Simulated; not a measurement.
Run report: Te₃As₂, band-structure calculation (part 2 of 2)

Continued. System: Te₃As₂ (5 atoms in the cell). Method: DFT, HSE06, plane waves, PAW, no spin polarisation; cutoff 420 eV, 4×4×4 k-mesh, fixed occupations. The structure was built on a prototype by a generator. The geometry comes from this level: r2scan-rvv10 (a point of a series of strains). It belongs to a series of runs on one base structure; here: hydrostatic strain +5.0%.

Geometry of the input (Å; fractional positions):
```
2.1230  1.2257  10.4723
-2.1230  1.2257  10.4723
0.0000  -2.4514  10.4723
As 0.3907  0.3907  0.3907
As 0.6093  0.6093  0.6093
Te 0.2270  0.2270  0.2270
Te 0.7730  0.7730  0.7730
Te 0.0000  0.0000  0.0000
```

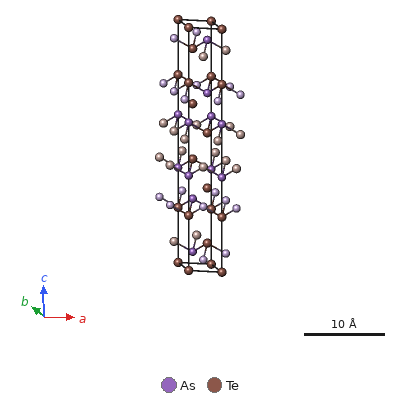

**Figure 1.** The structure as given in the input (ball-and-stick view of the cell 3 times as large as that of the calculation, set on its symmetry axes, seen slightly off an axis; neighbours outside the cell are drawn fainter).

What the program printed, continued:
```
SCF iter   1: F=—  HF=-30667.073749 eV  |F-HF|=—  |Δ(HF+E_count)|=         —  Δρ=5.39e-3  dr2=5.86e-2  ethr=1.99e-8  ⟨swp⟩=9.2  Hψ=3544  notcnv=0
preconditioner: auto → none  [insulator: Δε(μ)=0.734 eV  Ē_g=8.434 eV  n_scr=44 (ndim 8)  ℏωp=15.4 eV  f_vac=0.103]
SCF iter   2: F=—  HF=-30667.050557 eV  |F-HF|=—  |Δ(HF+E_count)|=   2.32e-2  Δρ=2.11e-3  dr2=2.98e-2  ethr=1.99e-8  ⟨swp⟩=6.8  Hψ=2887  notcnv=0  defer=2
SCF iter   3: F=—  HF=-30667.047262 eV  |F-HF|=—  |Δ(HF+E_count)|=   3.30e-3  Δρ=1.11e-3  dr2=7.44e-3  ethr=1.99e-8  ⟨swp⟩=6.2  Hψ=2706  notcnv=0
SCF iter   4: F=—  HF=-30667.061755 eV  |F-HF|=—  |Δ(HF+E_count)|=   1.45e-2  Δρ=1.09e-3  dr2=2.77e-3  ethr=1.99e-8  ⟨swp⟩=5.3  Hψ=2753  notcnv=0
SCF iter   5: F=—  HF=-30667.061060 eV  |F-HF|=—  |Δ(HF+E_count)|=   6.96e-4  Δρ=3.89e-4  dr2=2.60e-4  ethr=1.99e-8  ⟨swp⟩=4.9  Hψ=2174  notcnv=0
SCF iter   6: F=—  HF=-30667.061384 eV  |F-HF|=—  |Δ(HF+E_count)|=   3.24e-4  Δρ=1.68e-4  dr2=1.22e-4  ethr=1.99e-8  ⟨swp⟩=4.3  Hψ=1977  notcnv=0
SCF iter   7: F=-30667.061363 eV  HF=-30667.061365 eV  |F-HF|=1.82e-6  |Δ(HF+E_count)|=   1.87e-5  Δρ=2.87e-5  dr2=4.47e-6  ethr=1.99e-8  ⟨swp⟩=3.0  Hψ=1615  notcnv=0
SCF 2 stopped early in 7 iterations: F = -30667.061363 eV  dr2 = 4.47e-6
  Residual-converged pass: ⟨swp⟩=4.0  Hψ=1705  notcnv=0  max |occ|·‖R‖ = 6.4e-6 eV (tolerance 6.7e-6 eV)  dr2=4.51e-6  dr2_onsite=7.30e-8  max |Δocc| = 0.0e0
hybrid outer 1: dexx = +1.779e-2 eV, tail = 2.29e-4 eV
Exchange kernel: α = 0.2500, screened, ω = 0.2079 Å⁻¹, Wigner–Seitz truncation, v(0) = 1039.9597 eV·Å³, q-mesh 4×4×4, nearest image of the exchange supercell L = 16.98 Å, pair-density grid 25×25×72, without the augmentation charges, whose exchange is taken in its separable form by FFT convolution over the k-point mesh (the finest that the files' search goes to), smooth part of the exact exchange by density-matrix convolution
Frozen-core exchange: fock
SCF iter   1: F=—  HF=-30667.061616 eV  |F-HF|=—  |Δ(HF+E_count)|=         —  Δρ=4.29e-5  dr2=9.91e-6  ethr=1.47e-6  ⟨swp⟩=2.0  Hψ=1261  notcnv=0
preconditioner: auto → none  [insulator: Δε(μ)=0.717 eV  Ē_g=8.429 eV  n_scr=44 (ndim 8)  ℏωp=15.4 eV  f_vac=0.102]
SCF iter   2: F=—  HF=-30667.061616 eV  |F-HF|=—  |Δ(HF+E_count)|=   4.97e-7  Δρ=1.35e-5  dr2=5.80e-7  ethr=1.24e-8  ⟨swp⟩=4.0  Hψ=1785  notcnv=0
SCF iter   3: F=—  HF=-30667.061617 eV  |F-HF|=—  |Δ(HF+E_count)|=   8.14e-7  Δρ=7.25e-6  dr2=1.60e-7  ethr=4.74e-10  ⟨swp⟩=4.4  Hψ=1797  notcnv=0
SCF iter   4: F=—  HF=-30667.061617 eV  |F-HF|=—  |Δ(HF+E_count)|=   5.33e-9  Δρ=2.39e-6  dr2=9.73e-9  ethr=1.34e-10  ⟨swp⟩=3.0  Hψ=1343  notcnv=0
SCF iter   5: F=—  HF=-30667.061617 eV  |F-HF|=—  |Δ(HF+E_count)|=   3.08e-8  Δρ=9.56e-7  dr2=7.02e-9  ethr=6.40e-12  ⟨swp⟩=5.3  Hψ=1921  notcnv=0  defer=2
SCF iter   6: F=-30667.061617 eV  HF=-30667.061617 eV  |F-HF|=5.82e-11  |Δ(HF+E_count)|=   2.05e-9  Δρ=2.33e-7  dr2=2.80e-10  ethr=6.40e-12  ⟨swp⟩=3.0  Hψ=1550  notcnv=0
SCF 3 converged in 6 iterations: F = -30667.061617 eV  dr2 = 2.80e-10
  Residual-converged pass: ⟨swp⟩=3.0  Hψ=1445  notcnv=0  max |occ|·‖R‖ = 6.9e-7 eV (tolerance 7.0e-7 eV)  dr2=2.88e-10  dr2_onsite=6.99e-11  max |Δocc| = 0.0e0
hybrid outer 2: dexx = +1.408e-6 eV, tail = 6.68e-8 eV, Δε = 3.09e-3 eV (about 1.16e-4 eV left of the loop's levels), ΔF = 9.45e-3 eV/Å (tail 1.68e-3)
Exchange kernel: α = 0.2500, screened, ω = 0.2079 Å⁻¹, Wigner–Seitz truncation, v(0) = 1039.9597 eV·Å³, q-mesh 4×4×4, nearest image of the exchange supercell L = 16.98 Å, pair-density grid 25×25×72, without the augmentation charges, whose exchange is taken in its separable form by FFT convolution over the k-point mesh (the finest that the files' search goes to), smooth part of the exact exchange by density-matrix convolution
Frozen-core exchange: fock
SCF iter   1: F=—  HF=-30667.061617 eV  |F-HF|=—  |Δ(HF+E_count)|=         —  Δρ=1.09e-6  dr2=3.55e-9  ethr=4.28e-10  ⟨swp⟩=3.5  Hψ=1289  notcnv=0
preconditioner: auto → none  [insulator: Δε(μ)=0.716 eV  Ē_g=8.429 eV  n_scr=44 (ndim 8)  ℏωp=15.4 eV  f_vac=0.102]
SCF iter   2: F=-30667.061617 eV  HF=-30667.061617 eV  |F-HF|=7.28e-11  |Δ(HF+E_count)|=  1.75e-10  Δρ=3.17e-7  dr2=2.87e-10  ethr=3.36e-12  ⟨swp⟩=4.0  Hψ=1780  notcnv=0
SCF 4 converged in 2 iterations: F = -30667.061617 eV  dr2 = 2.87e-10
  Residual-converged pass: ⟨swp⟩=2.9  Hψ=1181  notcnv=0  max |occ|·‖R‖ = 1.1e-6 eV (tolerance 1.2e-6 eV)  dr2=2.86e-10  dr2_onsite=4.24e-11  max |Δocc| = 0.0e0
hybrid outer 3: dexx = +7.677e-10 eV, tail = 6.71e-10 eV, Δε = 2.73e-5 eV (about 5.89e-6 eV left of the loop's levels), ΔF = 9.31e-5 eV/Å (tail 1.58e-4)
NSCF: frozen V_eff on 10 k-points
hybrid SCF converged: 3 outer / 15 inner (+7 warm-up), last move |dexx| = 7.68e-10 eV, tail = 6.71e-10 eV
Stability not checked: this state was not tested for a lower state beside it, because the functional holds exact exchange (a hybrid, or Hartree-Fock), whose exchange loop this test does not read (fock_operator; see scf.lower_state_search)
Free energy (F): -30667.061617 eV
Frozen-core exchange: fock
Harris-Foulkes:  -30667.061617 eV  (|F-HF|=7.28e-11)
Internal energy: -30667.061617 eV  (E = F + TS)
E sigma→0 (E₀):  -30667.061617 eV
Fermi energy:    6.792821 eV
--- Per-component energies (eV) ---
  E_band       = -1590.410595
  E_kinetic    = 734.555051
  E_local      = -9185.665699  (includes V_loc(G=0)·N_el)
  E_nonlocal   = -2278.744958
  E_hartree    = 5231.555262
  E_xc         = -425.632124
  E_vxc        = -374.818676  (∫ρ·V_xc dr)
  E_exx        = -256.049674  (= α·E_x^exact, valence–valence)
  E_paw        = -17512.812710  (= ΣΔE_a)
  E_vpaw       = -436.746506  (= ΣTr[D̂ρ^β])
  E_aug_tail   = -0.000585  (compensation charges beyond the density's cutoff)
  E_ewald      = -6972.203567
  E_core_change = -2.062616  (= ΣΔE_core)
  E_smearing   = -0.000000  (= −TS)
  E_closure    = 0.000000  (closes the sum)
  Σ components = -30667.061617   (vs F -30667.061617, Δ=0.00e0)
--- Forces (eV/Å), atoms counted from 1 ---
  atom   1  As     0.00000000     0.00000000     0.09803970
  atom   2  As     0.00000000    -0.00000000    -0.09803970
  atom   3  Te     0.00000000     0.00000000     0.25356954
  atom   4  Te     0.00000000    -0.00000000    -0.25356954
  atom   5  Te     0.00000000    -0.00000000     0.00000000
  max |Σ_I F_I| component: 5.55e-17 eV/Å
--- Stress (GPa, compression-positive) ---
       -5.401012       0.000000       0.000000
        0.000000      -5.401012       0.000000
        0.000000       0.000000      -1.746251
  P = ⅓ Tr σ = -4.1828 GPa (-41.828 kbar)
--- Band table (eV; the first three rows and the last of 13) ---
  k-point 0: bands = ["-33.0612", "-33.0612", "-33.0606", "-33.0606", "-33.0538", "-33.0537", "-33.0533", "-33.0533", "-33.0531", "-33.0531", "-32.1746", "-32.1746", "-32.1746", "-32.1746", "-32.1248", "-32.1248", "-32.1245", "-32.1245", "-32.1077", "-32.1075", "-31.8766", "-31.8680", "-31.8680", "-31.8341", "-31.8341", "-7.6931", "-6.9528", "-4.9775", "-2.5175", "-1.1227", "4.7623", "4.7623", "4.9930", "4.9930", "5.1550", "5.1700", "6.1763", "6.1763", "6.4193", "7.5091", "8.0397", "8.0397", "9.3005", "9.6363"]
  k-point 1: bands = ["-33.0611", "-33.0605", "-33.0604", "-33.0601", "-33.0537", "-33.0536", "-33.0532", "-33.0531", "-33.0530", "-33.0528", "-32.1749", "-32.1748", "-32.1735", "-32.1735", "-32.1256", "-32.1254", "-32.1250", "-32.1247", "-32.1071", "-32.1070", "-31.8762", "-31.8687", "-31.8682", "-31.8341", "-31.8331", "-7.0659", "-6.3960", "-4.6522", "-2.9872", "-2.1697", "2.4089", "3.4533", "3.6425", "3.8497", "4.3614", "5.1146", "6.0037", "6.3608", "6.7450", "8.3121", "8.8180", "8.9988", "9.9868", "10.2606"]
  k-point 2: bands = ["-33.0609", "-33.0604", "-33.0597", "-33.0595", "-33.0537", "-33.0535", "-33.0530", "-33.0529", "-33.0527", "-33.0526", "-32.1752", "-32.1751", "-32.1724", "-32.1724", "-32.1264", "-32.1262", "-32.1253", "-32.1249", "-32.1065", "-32.1064", "-31.8758", "-31.8694", "-31.8683", "-31.8341", "-31.8321", "-5.5557", "-5.5425", "-4.9468", "-4.0409", "-3.3031", "1.2347", "3.0423", "3.0485", "3.3635", "3.8287", "4.2718", "5.5714", "6.1717", "6.1875", "8.0711", "8.9676", "10.1203", "10.7012", "11.2249"]
  k-point 12: bands = ["-33.0613", "-33.0613", "-33.0606", "-33.0606", "-33.0538", "-33.0537", "-33.0533", "-33.0533", "-33.0531", "-33.0531", "-32.1746", "-32.1746", "-32.1746", "-32.1746", "-32.1248", "-32.1248", "-32.1245", "-32.1245", "-32.1077", "-32.1075", "-31.8766", "-31.8680", "-31.8680", "-31.8341", "-31.8341", "-7.6711", "-7.0060", "-4.8702", "-2.7460", "-0.9296", "4.7494", "4.7547", "4.7547", "5.0112", "5.0112", "5.5867", "6.1398", "6.1398", "6.2947", "7.6834", "8.1410", "8.1410", "9.1178", "9.5230"]
```

Summary:

```json
{"quantity": "outcome", "value": "converged"}
{"quantity": "space group (tolerance 0.01 Å)", "value": "R-3m (166)"}
{"quantity": "electrons treated", "value": "78"}
{"quantity": "free energy", "value": "−30667.0616 eV"}
{"quantity": "Fermi energy", "value": "6.793 eV"}
{"quantity": "gap on the k-point mesh", "value": "0.72 eV"}
{"quantity": "pressure", "value": "−4.18 GPa"}
{"quantity": "largest force (length of the vector)", "value": "0.254 eV/Å"}
{"quantity": "hardware", "value": "2 threads of Intel Xeon (Granite Rapids), 128 GiB of memory available, shared host"}
{"quantity": "wall time", "value": "3.3 min (CPU time 6.3 min)"}
{"quantity": "peak memory", "value": "1.9 GiB"}
```

Notes:

The program warns: the exchange loop's threshold is looser than advised for the stress; the SCF threshold is looser than advised for the printed stress. Spin-orbit coupling is left out, which matters for Te.
